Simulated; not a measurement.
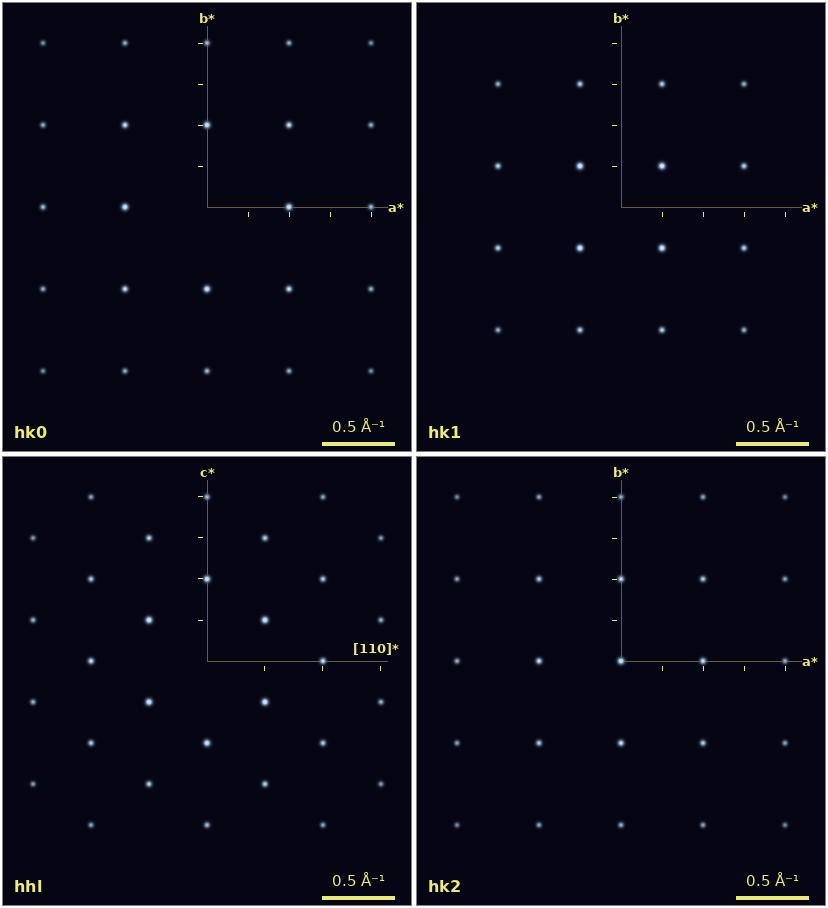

Four undistorted layers of reciprocal space, calculated for a single crystal (X-rays, kinematic |F|², B = 0.5 Å²). Tick marks count the reciprocal lattice steps of the conventional cell along each axis.

Q: What cell do the layers give?

A: a* = 0.288, b* = 0.288, c* = 0.288 Å⁻¹; the cell is cubic with a = 3.48 Å.

Q: Which reflection conditions do the layers show?

A: Reflections are present only under these conditions. hkl: h + k = 2n, h + l = 2n; hk0: h = 2n, k = 2n; hhl: h + l = 2n; h00: h = 2n. The lattice is face-centred (F).

Q: Which space groups fit?

A: The intensities have Laue symmetry m-3m (the hk0 layer shows 4mm, hk1 shows 4mm). With these conditions the candidates are F432 (No. 209), F-43m (No. 216), Fm-3m (No. 225). Diffraction geometry alone does not choose among them; the structure has Fm-3m. The compound is Ni. Structure: the end point of a relaxation with DFT r2SCAN, scalar-relativistic, plane waves, PAW; the starting structure was generated, so it need not be a known form of this composition.

Run time: the r2SCAN cell relaxation behind this took 2.6 min of wall time on one thread (processor not recorded). The program was a development build.
